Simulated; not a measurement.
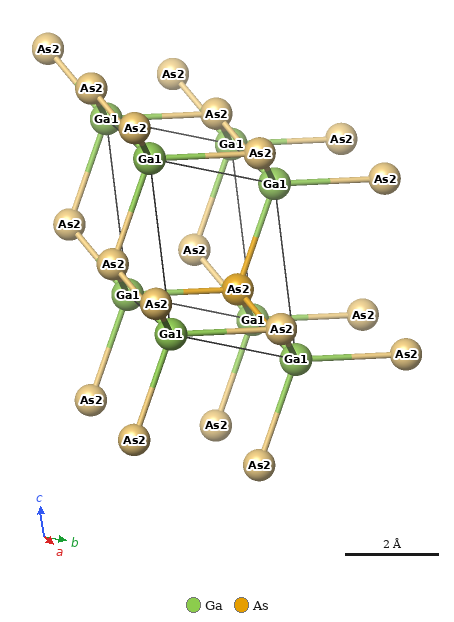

The structure as given in the input (ball-and-stick view of the reduced cell, seen slightly off an axis; neighbours outside the cell are drawn fainter; atoms are numbered from 1 in the order of the input).

## Band-structure calculation of GaAs

System: GaAs (I-4m2, 2 atoms in the cell).
Method: DFT, PBE, plane waves, PAW, no spin polarisation.

The structure was built on a prototype by a generator. The geometry comes from this level: r2SCAN (a point of a series of strains). It belongs to a series of runs on one base structure; here: uniaxial_z strain -1.0%. Figures and captions count atoms from 1; the log counts them from 0 in places.

## What the program printed
```
scf.n_extra_bands = 4 over 14 filled bands (N_el = 28.0): the run solves 18 bands
Engine: dft, x86_64-unknown-linux-gnu
Pseudopotentials: kind: paw
Pseudopotential: Ga, paw, valence charge 13, recommended cutoff 420 eV (normal), Ga.paw
Pseudopotential: As, paw, valence charge 15, recommended cutoff 420 eV (normal), As.paw
Functional definition: PBE
  parameter kappa = 0.804
  parameter beta = 0.06672455060314922
  exchange = pbe_x(kappa = kappa, mu = beta*pi^2/3)
  correlation = pbe_c(beta = beta)
Crystal: 2 atoms, lattice volume = 45.024 Å³
Basis set: ecut = 420 eV, 893 PW (Γ), exchange–correlation on 54×54×54 points (8 copies of the dense FFT grid, shifted against one another)
Bands: 18, of which v1, the nominal top of the filled ones, is band 14 counted from 1 (13 counted from 0)
Symmetry: 8 space group operations
Space group: I-4m2 (ITA 119), of the structure as read, at distance tolerance 3.6e-5 Å
k-points: 59 of 512 (time reversal used)
Non-local potential: Ga, projectors of the file, l = 0: 2, l = 1: 2, l = 2: 3, l = 3: 1
Non-local potential: As, projectors of the file, l = 0: 2, l = 1: 2, l = 2: 3, l = 3: 1
PAW form: soft (Blöchl's): semilocal exchange-correlation on the pseudo side does not see the compensation charge
PAW one-centre angular grid: Ga, 590 points (default); XC on 64 Gauss nodes
PAW one-centre angular grid: As, 590 points (default); XC on 64 Gauss nodes
Initial density: superposition of atomic densities (neutral atoms: chi_scale 0, normalization atom), corrected by the library's trained network
Initial wavefunctions: pseudopotential atomic-orbital guess
Functional: x = pbe(κ = 0.804, μ = 0.2195149727645171), c = pbe(β = 0.06672455060314922)
SCF iter   1: F=—  HF=-8639.831119 eV  |F-HF|=—  |Δ(HF+E_count)|=         —  Δρ=1.77e-3  dr2=2.34e-3  ethr=1.77e-3  ⟨swp⟩=6.0  Hψ=5039  notcnv=0
preconditioner: auto → none  [insulator: Δε(μ)=0.494 eV  Ē_g=15.506 eV  σ=0.020 eV  W_gap=1.00  n_scr=14 (ndim 8)  ℏωp=23.5 eV  f_vac=0.084  D(μ)=0.00/eV (n_scr^D=0)  ε∞_Penn≈3.3]
SCF iter   2: F=—  HF=-8639.830249 eV  |F-HF|=—  |Δ(HF+E_count)|=   8.70e-4  Δρ=8.49e-4  dr2=2.84e-4  ethr=8.35e-6  ⟨swp⟩=2.0  Hψ=2301  notcnv=0
SCF iter   3: F=—  HF=-8639.830174 eV  |F-HF|=—  |Δ(HF+E_count)|=   7.46e-5  Δρ=2.57e-4  dr2=3.51e-5  ethr=1.02e-6  ⟨swp⟩=2.0  Hψ=1687  notcnv=0
SCF iter   4: F=—  HF=-8639.830195 eV  |F-HF|=—  |Δ(HF+E_count)|=   2.02e-5  Δρ=1.33e-4  dr2=1.06e-5  ethr=1.25e-7  ⟨swp⟩=2.2  Hψ=1528  notcnv=0
SCF iter   5: F=—  HF=-8639.830202 eV  |F-HF|=—  |Δ(HF+E_count)|=   7.17e-6  Δρ=3.72e-5  dr2=6.81e-7  ethr=3.79e-8  ⟨swp⟩=2.0  Hψ=1298  notcnv=0
SCF iter   6: F=-8639.830202 eV  HF=-8639.830202 eV  |F-HF|=3.27e-9  |Δ(HF+E_count)|=   4.86e-7  Δρ=5.75e-6  dr2=2.06e-8  ethr=3.57e-10  ⟨swp⟩=9.1  Hψ=7927  notcnv=0
SCF 1 converged in 6 iterations: F = -8639.830202 eV  dr2 = 2.06e-8
  Residual-converged pass: ⟨swp⟩=1.0  Hψ=1298  notcnv=0  max |occ|·‖R‖ = 7.0e-9 eV (tolerance 1.0e-8 eV)  dr2=2.06e-8  dr2_onsite=6.49e-9  max |Δocc| = 4.6e-15
  greatest PAW one-centre occupation: 0.999 electrons in one spin orbital (limit 2), on the As atom at site 1 (counted from 0), in its partial waves of l = 2
```

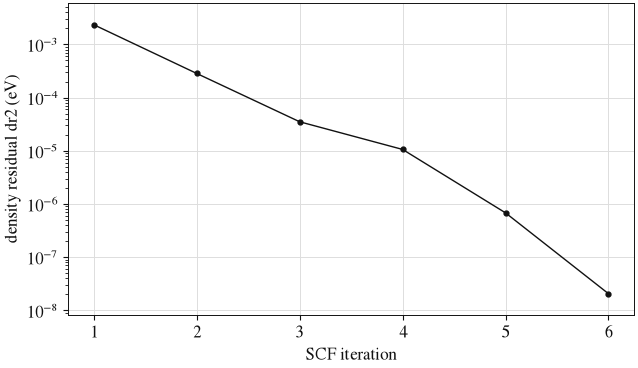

Convergence of the self-consistent field: density residual dr2 against the SCF iteration. The residual falls at every step.

```
NSCF: frozen V_eff on 6 k-points
SCF converged after 6 iterations
Free energy (F): -8639.830202 eV
Harris-Foulkes:  -8639.830202 eV  (|F-HF|=3.27e-9)
Internal energy: -8639.830202 eV  (E = F + TS)
E sigma→0 (E₀):  -8639.830202 eV
Fermi energy:    8.521412 eV
--- Per-component energies (eV) ---
  E_band       = -310.820427
  E_kinetic    = 219.583663
  E_local      = -3910.403026  (includes V_loc(G=0)·N_el)
  E_nonlocal   = -245.785826
  E_hartree    = 1971.443091
  E_xc         = -148.551323
  E_vxc        = -137.604288  (∫ρ·V_xc dr)
  E_paw        = -3824.250696  (= ΣΔE_a)
  E_vpaw       = -179.498409  (= ΣTr[D̂ρ^β])
  E_aug_tail   = -0.000108  (compensation charges beyond the density's cutoff)
  E_ewald      = -2701.865979
  E_smearing   = -0.000000  (= −TS)
  E_closure    = 0.000000  (closes the sum)
  Σ components = -8639.830202   (vs F -8639.830202, Δ=0.00e0)
--- Forces (eV/Å), atoms counted from 1 ---
  atom   1  Ga     0.00000000    -0.00000000     0.00000000
  atom   2  As    -0.00000000    -0.00000000     0.00000000
  max |Σ_I F_I| component: 1.01e-16 eV/Å
--- Stress (GPa, compression-positive) ---
        3.337138       0.000000       0.000000
        0.000000       3.337138       0.000000
       -0.000000       0.000000       3.920330
  P = ⅓ Tr σ = 3.5315 GPa (35.315 kbar)
--- Band table (eV; the first three rows and the last of 59) ---
  k-point 0: bands = ["-26.9081", "-26.9071", "-26.9071", "-26.8981", "-26.8969", "-6.5590", "-6.5590", "-6.5565", "-6.4792", "-6.4776", "-4.5211", "8.2121", "8.2121", "8.2690", "8.7717", "11.9538", "11.9807", "11.9807"]
  k-point 1: bands = ["-26.9080", "-26.9070", "-26.9069", "-26.8981", "-26.8969", "-6.5723", "-6.5554", "-6.5537", "-6.4795", "-6.4778", "-4.3374", "6.2708", "7.9710", "8.0174", "9.8392", "12.3058", "12.3271", "12.4450"]
  k-point 2: bands = ["-26.9078", "-26.9068", "-26.9066", "-26.8980", "-26.8968", "-6.6028", "-6.5475", "-6.5459", "-6.4792", "-6.4771", "-3.8248", "4.0894", "7.5195", "7.5820", "9.6945", "12.8289", "12.8488", "14.2056"]
  k-point 58: bands = ["-26.9089", "-26.9052", "-26.9052", "-26.8975", "-26.8971", "-6.6728", "-6.5083", "-6.5083", "-6.5064", "-6.4646", "-1.9803", "1.4451", "5.4998", "5.4998", "9.6541", "9.8297", "18.4345", "18.4345"]
```

## File bands.tsv
```
# k_distance	band_0	band_1	band_2	band_3	band_4	band_5	band_6	band_7	band_8	band_9	band_10	band_11	band_12	band_13	band_14	band_15	band_16	band_17
# fermi_ev = 8.521412
# lock_threshold_ev = 1e-6
# [0, 0, 0] at k_distance = 0.000000
# [-0.5, -0.5, 0] at k_distance = 1.120096
# [-0.375, -0.375, 0.25] at k_distance = 1.512149
# [-0.375, 0, 0.375] at k_distance = 2.192353
# [0, 0, 0.5] at k_distance = 2.872558
# [-0.5, -0.25, 0.25] at k_distance = 3.660635
# levels_relative_to = fermi_ev
# free_energy_ev = -8639.830202
# largest_residual_norms_ev = 3.681e-4 4.666e-4 6.758e-4 2.914e-4 2.827e-4 6.050e-4 7.542e-4 1.002e-3 7.041e-4 8.441e-4 3.738e-4 4.404e-4 6.414e-4 5.035e-4 1.206e-3 1.195e-3 1.206e-3 1.907e-3
0.000000	-35.429469	-35.428478	-35.428478	-35.419538	-35.418322	-15.080414	-15.080414	-15.077880	-15.000633	-14.999040	-13.042514	-0.309354	-0.309354	-0.252455	0.250254	3.432391	3.459336	3.459336
1.120096	-35.430342	-35.426581	-35.426581	-35.418866	-35.418504	-15.194195	-15.029717	-15.029717	-15.027862	-14.986034	-10.501730	-7.076318	-3.021606	-3.021606	1.132730	1.308239	9.913084	9.913084
1.512149	-35.429690	-35.427065	-35.426857	-35.418797	-35.418570	-15.182706	-15.043529	-15.036805	-15.015361	-14.992142	-10.550637	-6.902335	-4.160093	-2.601555	1.620967	4.279569	7.689303	7.786844
2.192353	-35.428672	-35.428068	-35.426944	-35.419567	-35.417804	-15.182557	-15.043479	-15.036050	-15.013219	-14.994063	-10.569678	-6.941400	-4.162943	-2.532920	1.702404	4.396724	7.678756	7.778788
2.872558	-35.428941	-35.427892	-35.427594	-35.419237	-35.418109	-15.161918	-15.060580	-15.059074	-14.997268	-14.994702	-11.268280	-6.941021	-1.476207	-1.395062	0.720401	4.321165	4.392496	7.472048
3.660635	-35.429069	-35.427923	-35.426579	-35.419185	-35.418185	-15.181256	-15.047550	-15.034827	-15.011343	-14.995488	-10.463559	-6.922030	-3.837074	-3.642940	4.309548	4.402088	5.093580	5.722984
```

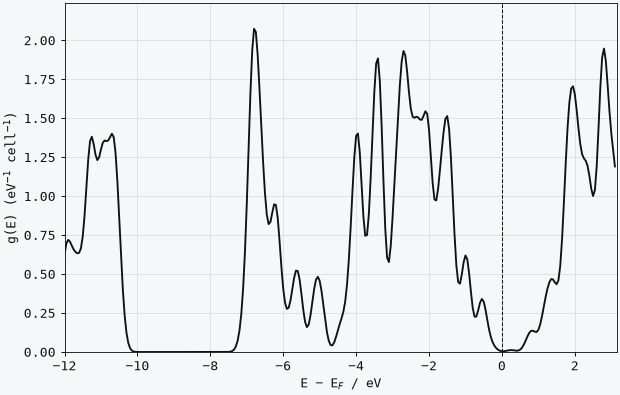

Density of states (the curve is built from the levels of the k mesh with Gaussians 0.3 eV wide, which also blur the band edges), with energies from the Fermi level. Small ripples come from the finite k-point mesh.

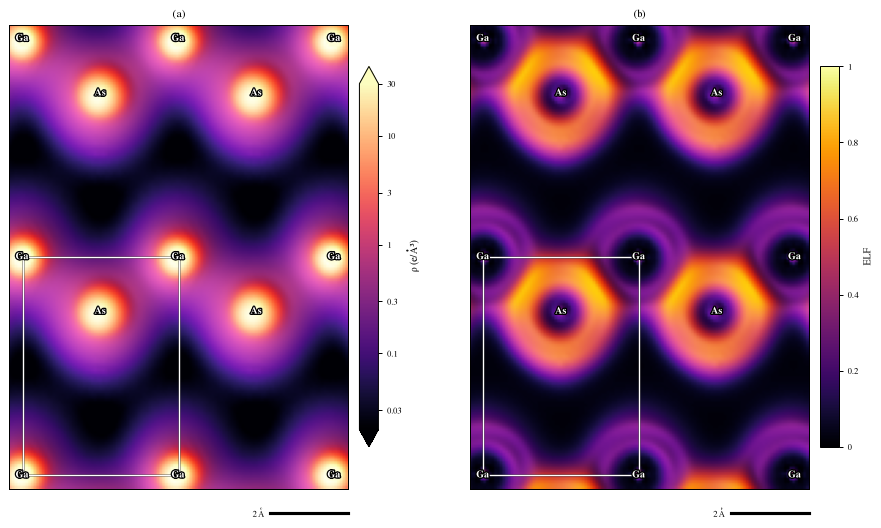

(a) valence electron density; (b) ELF on the (010) plane of the conventional cell. The section cuts through Ga and As sites. Ga–As (2.45 Å): the density is about 0.5 e/Å³ at the midpoint; the ELF peaks at about 0.80 between the atoms (localised, shared-pair bonding). Away from the nuclei the density in this plane falls to 0.02 e/Å³ at its lowest. The strong features right at Ga lie inside the PAW spheres (semicore, d or f shells) and say nothing about bonding. The plotted fields are those of the smooth pseudo-waves, so they aren't physical inside the PAW spheres.

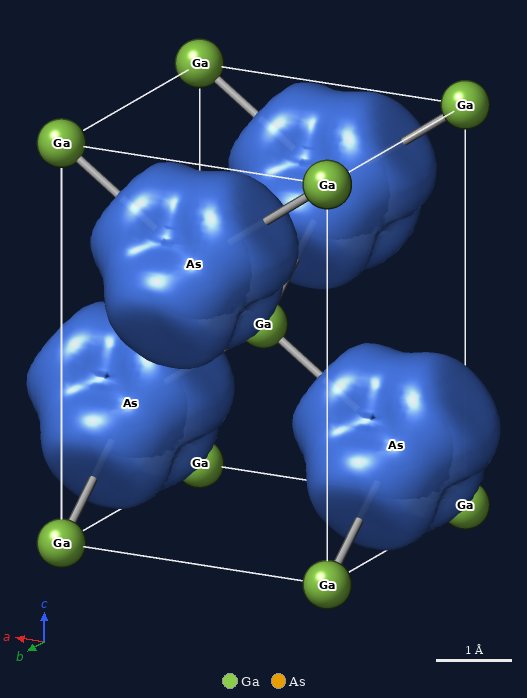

Isosurface of the ELF at 0.6 (blue), seen at an oblique angle. Core shells and regions of very low density are left out. Sticks mark near contacts. The outline is the cell set on symmetry axes. Values along some short contacts: Ga–As (2.45 Å): the ELF peaks at about 0.80 between the atoms (localised, shared-pair bonding).

The run was set up as follows.

## Input
```yaml
crystal:
  lattice:
    - [0.0, 2.8330850955, 2.8047542445]
    - [2.8330850955, 0.0, 2.8047542445]
    - [2.8330850955, 2.8330850955, 0.0]
  atoms:
    - { symbol: Ga, position: [0.0, 0.0, 0.0] }
    - { symbol: As, position: [0.25, 0.25, 0.25] }
kpoints:
  mp_grid: { grid: [8, 8, 8] }
  band_path:
    path:
      - [0.0, 0.0, 0.0]
      - [-0.5, -0.5, 0.0]
      - [-0.375, -0.375, 0.25]
      - [-0.375, 0.0, 0.375]
      - [0.0, 0.0, 0.5]
      - [-0.5, -0.25, 0.25]
    npoints: 1
hamiltonian:
  xc: pbe
scf:
  occupations: { method: fermi_dirac, width: 0.02 }
  n_extra_bands: 4
output:
  forces: true
  stress: true
  eigenvalues: true
  write_density: true
  write_potential: true
  elf: true
  volumetric_format: npy
```

Launch command:
```bash
dft run input.yaml --threads 2 --pin off --max-ram 18432MiB --backend cpu --events-out ev --progress --plain --runs-dir out
```

## Results in brief

- outcome: converged
- space group (tolerance 0.01 Å): I-4m2 (119)
- electrons treated: 28
- free energy: −8639.8302 eV
- Fermi energy: 8.521 eV
- band gap: 0.50 eV
- pressure: 3.53 GPa
- largest force (length of the vector): under 0.001 eV/Å
- hardware: 2 threads of AMD EPYC (Zen 3), 264 GiB of memory available, shared host
- wall time: 2.1 s (CPU time 4 s)
- peak memory: 0.51 GiB
